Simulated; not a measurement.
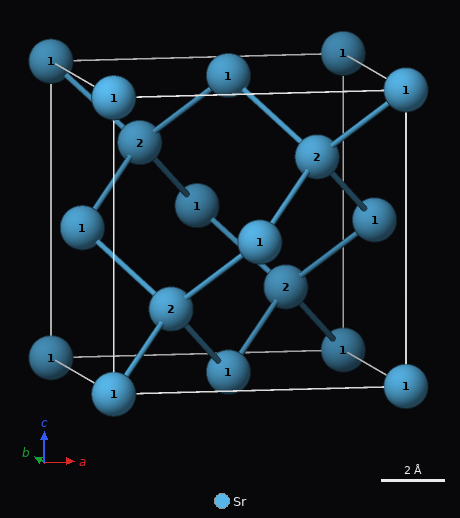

Reference structure: crystalline Sr (a generated structure, set up in Fd-3m). Style: ball-and-stick. Shown: the conventional cell (4 times the calculation's cell), slightly off an axis. Lengths and directions refer to the drawn axes.

The calculation used DFT, PBE, all-electron PAW with datasets made for the crystal, scalar-relativistic. (plane-wave cutoff 180 eV; k-point mesh 11 × 11 × 11; occupations fermi dirac; smearing width 0.08 eV; no spin polarisation)

Change: All lengths are scaled by +1.3 % (volume +4.0 %), the atoms keeping their fractional coordinates. No relaxation follows.

Question: What is the effect?

Answer: Near-neighbour distances before and after: Sr–Sr 4.165 → 4.220 Å. The space group stays Fd-3m (No. 227). The energy changes by less than 1 meV per atom. The pressure goes from 0.0 to −0.1 GPa. All forces vanish by symmetry.

Timing: of two timed runs behind this (inputs of 2 atoms), the shorter took 12 s of wall time and the longer 16 s, on one thread (processor not recorded). The program was a development build.
